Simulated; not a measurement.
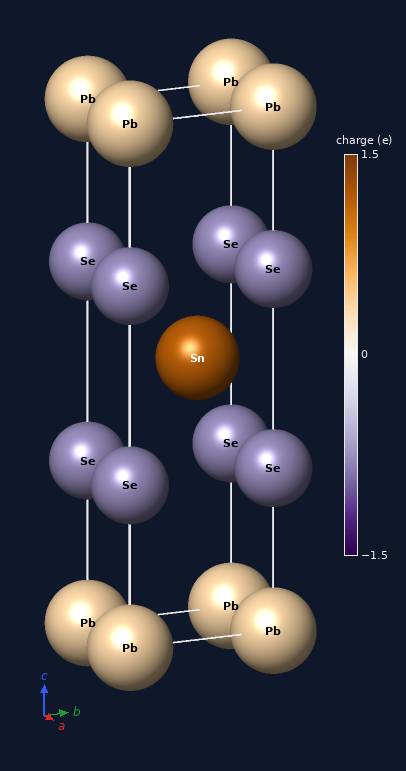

Shown here is a spheres-only view of the crystal, taken slightly off an axis. One simulation cell is framed, with atoms on its boundary repeated. The atoms of this SnPbSe2 cell are coloured by their Bader charge.

Calculation details: DFT, PAW plane waves, r2SCAN; wavefunction cutoff 500 eV, an 11×11×4 grid in reciprocal space, Fermi-Dirac smearing of 0.1 eV, no spin polarisation.

**What do the colours say about charge transfer?**

Most positive: Sn; most negative: Se. Charges: about Sn +1.1 e; Pb +0.3 e; Se -0.7 e.

This is a generated cell, made by putting these elements into a known structure type (the compound may or may not exist in this form), not relaxed. It was the input of a calculation with the program.

At this level of theory the cell isn't at rest (compressed, at 5 GPa), so its distances can differ from those at equilibrium, the more so the softer the solid.

Run time: the run behind this (4 atoms in its input) took 85 s of wall time on one thread (processor not recorded). The program was a development build.
